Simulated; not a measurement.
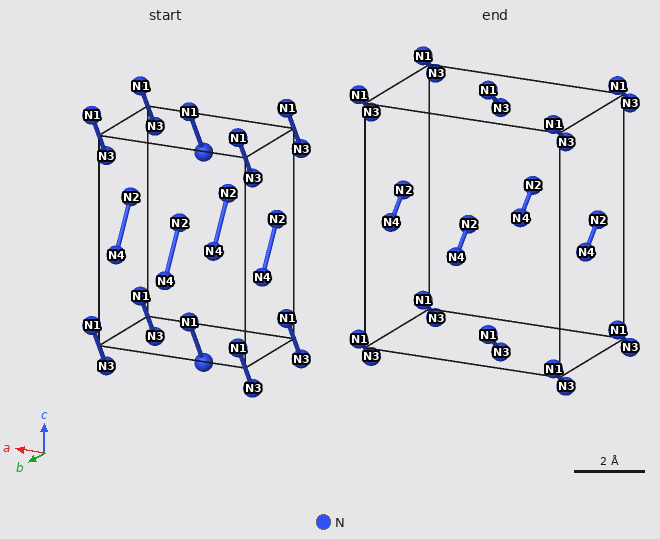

The structure of crystalline N (built on the iodine_64 type) (coarse preliminary run) before (left) and after (right) a relaxation, at one scale.

The picture is a ball-and-stick view of the conventional cell (2 times the calculation's cell), seen from a free direction. Lengths and directions refer to the drawn axes.

Case: iodine type (Cmce, No. 64).

Method: DFT PBEsol, scalar-relativistic, plane waves, PAW. Set-up: plane-wave cutoff 420 eV; k-point mesh 6 × 6 × 4; occupations gaussian; smearing width 0.1 eV; no spin polarisation; cell and atoms relaxed; force threshold 0.04 eV/Å; at most 70 steps.

**Summarise the run.**

The largest moves relative to the cell, 0.54 Å, are those of N1, N2, N3 and N4. N3 goes along [0 1 1]. The drawn cell changes as follows: a 4.734 → 6.297 Å (+33.0 %), b 3.129 → 4.137 Å (+32.2 %), c 6.381 → 7.416 Å (+16.2 %); the volume changes by +104.4 %. Some distances before and after: N1–N3 1.764 → 1.100 Å. The space group stays Cmce (No. 64). Over 20 accepted moves (27 points after the start) the energy falls by 4154 meV per atom. Largest force component: 6 eV/Å at the start, 0.0096 eV/Å at the end. The pressure goes from −37.23 to 0.25 GPa. The line search rejected the trial steps at points 5, 10, 20 of the run, counted from 0. The SCF was repeated 4 times at an unchanged geometry on a basis and grid sized afresh for the cell, which shifted the energy by 49.2 meV per atom at most.

Cost: the PBEsol cell relaxation behind this (4 atoms in its input) took 56 s of wall time on one thread (processor not recorded). The program was a development build.
